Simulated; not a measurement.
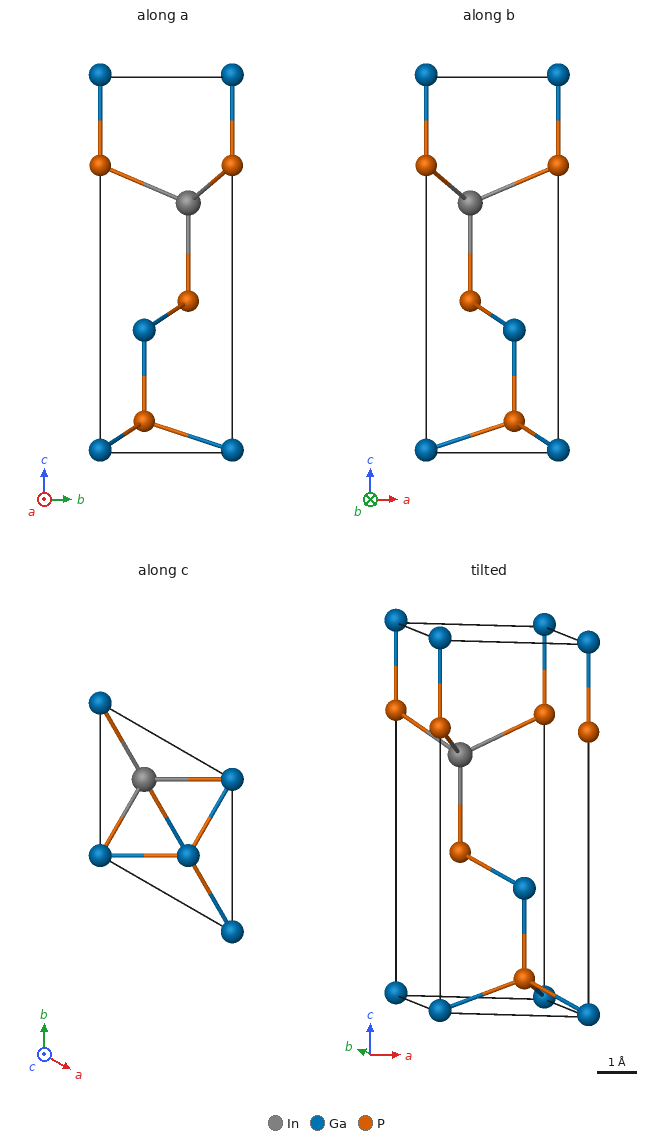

Shown here is a ball-and-stick view of the crystal, taken along the a axis, along the b axis, along the c axis and slightly off an axis. The box is the conventional unit cell; atoms on or close to its faces, edges and corners are drawn wherever they repeat.

Lattice parameters: a = 3.9975 Å, b = 3.9975 Å, c = 9.8397 Å, α = 90.000°, β = 90.000°, γ = 120.000°.

Q: Express the structure as a CIF with its space group and independent sites, with free fractional coordinates to two decimals.

A:
```cif
data_structure
_symmetry_space_group_name_H-M 'P 3 m 1'
_symmetry_Int_Tables_number 156
_cell_length_a 3.9975
_cell_length_b 3.9975
_cell_length_c 9.8397
_cell_angle_alpha 90.000
_cell_angle_beta 90.000
_cell_angle_gamma 120.000
_cell_volume 136.17
loop_
_atom_site_label
_atom_site_type_symbol
_atom_site_symmetry_multiplicity
_atom_site_Wyckoff_symbol
_atom_site_fract_x
_atom_site_fract_y
_atom_site_fract_z
_atom_site_occupancy
In1 In 1 b 0.3333 0.6667 0.67 1
Ga1 Ga 1 a 0.00 0.00 0.01 1
Ga2 Ga 1 c 0.6667 0.3333 0.33 1
P1 P 1 a 0.00 0.00 0.77 1
P2 P 1 b 0.3333 0.6667 0.40 1
P3 P 1 c 0.6667 0.3333 0.08 1
```

The structure comes from a structure type filled with these elements by a generator (whether the compound takes this form wasn't checked). A relaxation with the program, DFT PBE, scalar-relativistic, plane waves, PAW gave the geometry drawn.

The PBE cell relaxation behind this (6 atoms in its input) took 11 s (wall time) on 4 threads of Intel Xeon 6975P-C (Granite Rapids), with a peak memory of 0.63 GiB. Command: `dft run input.yaml --threads 4 --pin off --max-ram 8192MiB --backend cpu --events-out ev --progress --plain --runs-dir out`. The host was shared, so the time is rough. The program was a development build.
